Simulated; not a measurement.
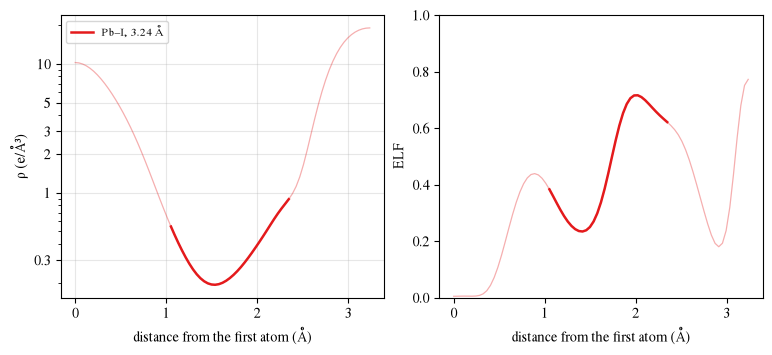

Figure 1: PbI2. Valence pseudo-density and electron localisation function along straight lines between neighbouring atoms. Thin, pale parts lie inside the atomic spheres.

Space group P-3m1; started from the 1T (CdI2) bulk prototype, which need not be the ambient phase.

Level of theory: DFT, PBEsol, plane waves, PAW.

The density is the valence pseudo-density of a PAW calculation; it isn't the true density close to the nuclei.

Question: What can be read from the curves?

Answer: Pb–I (3.24 Å): ρ at the midpoint is about 0.2 e/Å³; the ELF is about 0.35 at the midpoint and 0.25 at its lowest between the atoms.

Time and hardware: the PBEsol single point behind this (3 atoms in its input) took 3.2 s (wall time) on 4 threads of Arm Neoverse N1, with a peak memory of 0.45 GiB. The host was shared, and the program was a development build.
